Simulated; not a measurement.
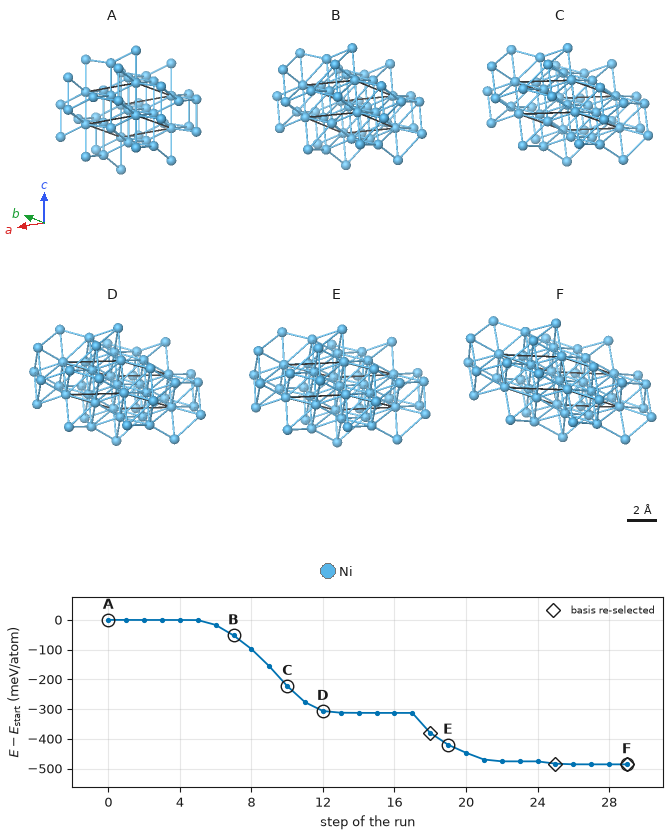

Frames of a relaxation of a crystal of Ni (a generated structure, set up in I4_1/amd), marked on the history of the run. A ball-and-stick model of the conventional cell (2 times the calculation's cell), seen from a free direction. Lengths and directions refer to the drawn axes.

Phase: beta-Sn type.

Method: DFT, PBEsol, plane waves (420 eV) with PAW, scalar-relativistic. Settings: plane-wave cutoff 420 eV; k-point mesh 15 × 15 × 10; occupations fermi dirac; smearing width 0.05 eV; collinear spin; cell and atoms relaxed; force threshold 0.01 eV/Å; at most 60 steps.

### Describe the path.

The largest moves relative to the cell, 0.18 Å, are those of Ni atoms. Cell: a = b 4.382 → 4.703 Å (+7.3 %), c 2.393 → 2.447 Å (+2.3 %), α 90.0° → 74.9°, β 90.0° → 74.9°, γ 90.0° → 53.6°. Volume −9.3 %. Some distances before and after: Ni–Ni 3.322 → 2.447 Å, Ni–Ni 2.832 → 2.456 Å, Ni–Ni 2.271 → 2.455 Å, Ni–Ni 2.393 → 2.447 Å. New near contacts form: Ni–Ni (3.32 → 2.45 Å). Bond angles that change, for instance: Ni–Ni–Ni 94.0° → 146.6°, Ni–Ni–Ni 94.0° → 59.8°, Ni–Ni–Ni 94.0° → 109.7°. The space group (tolerance 0.01 Å) goes from I4_1/amd (No. 141) to P6_3/mmc (No. 194). After 26 accepted moves (29 points after the start) the energy has fallen by 486 meV per atom. The largest force component goes from 0.0011 to 0.0002 eV/Å. Pressure: −1.04 GPa at the start and −0.01 GPa at the end. At 3 points the geometry stayed and the basis and grid were re-selected for the new cell (energy shift of 67.2 meV per atom at most each time). The program noted that a PAW file was made for another functional than the run's. The run took 8.9 min on 2 threads of Arm Neoverse V2, with other jobs on the host, peak memory 0.72 GiB. Energy changes below include the shifts from bases selected anew. From step 0 to 7: Ni atoms move most (0.04 Å), volume −2.1 %, energy −52.3 meV per atom. From step 7 to 10: Ni atoms move most (0.05 Å), volume −5.7 %, energy −170 meV per atom. From step 10 to 12: Ni atoms move most (0.03 Å), volume −5.8 %, energy −84.1 meV per atom. From step 12 to 19: Ni atoms move most (0.03 Å), volume +2.9 %, energy −113 meV per atom. From step 19 to 29: Ni atoms move most (0.10 Å), volume +1.4 %, energy −66.0 meV per atom.

```
step  E − E(0), meV/atom  largest force component, eV/Å  pressure, GPa  volume, Å³/atom                      note
   0                0.00                         0.0011          -1.04           11.487                          
   1               -0.24                         0.0005          -0.52           11.453                          
   2               -0.35                         0.0009           0.03           11.418                          
   3               -0.35                         0.0014           0.01           11.419                          
   4               -0.43                         0.0064           0.07           11.415                          
   5               -0.68                         0.0101           0.06           11.415                          
   6              -16.90                         0.1098           0.26           11.362                          
   7              -52.26                         0.1659           0.50           11.246                          
   8              -97.92                         0.1836           0.32           11.080                          
   9             -155.94                         0.1524          -0.16           10.842                          
  10             -222.40                         0.1062          -1.12           10.602                          
  11             -276.96                         0.1263          -0.78           10.309                          
  12             -306.47                         0.0365           3.62            9.986                          
  13             -312.26                         0.0311          -1.31           10.238                          
  14             -312.71                         0.0111          -0.22           10.183                          
  15             -312.90                         0.0014           0.48           10.191                          
  16             -312.91                         0.0049          -0.27           10.211                          
  17             -312.94                         0.0004           0.00           10.206                          
  18             -380.11                         0.0016           8.58           10.206  same geometry, new basis
  19             -419.93                         0.0034           5.63           10.272                          
  20             -446.90                         0.0477           1.95           10.384                          
  21             -469.63                         0.0382           0.39           10.386                          
  22             -475.72                         0.0022          -0.31           10.363                          
  23             -475.84                         0.0001          -0.07           10.358                          
  24             -475.85                         0.0001          -0.01           10.356                          
  25             -483.54                         0.0022           1.44           10.356  same geometry, new basis
  26             -485.76                         0.0012          -0.13           10.423                          
  27             -485.86                         0.0006           0.05           10.415                          
  28             -485.86                         0.0002           0.00           10.417                          
  29             -485.88                         0.0002          -0.01           10.417  same geometry, new basis
```
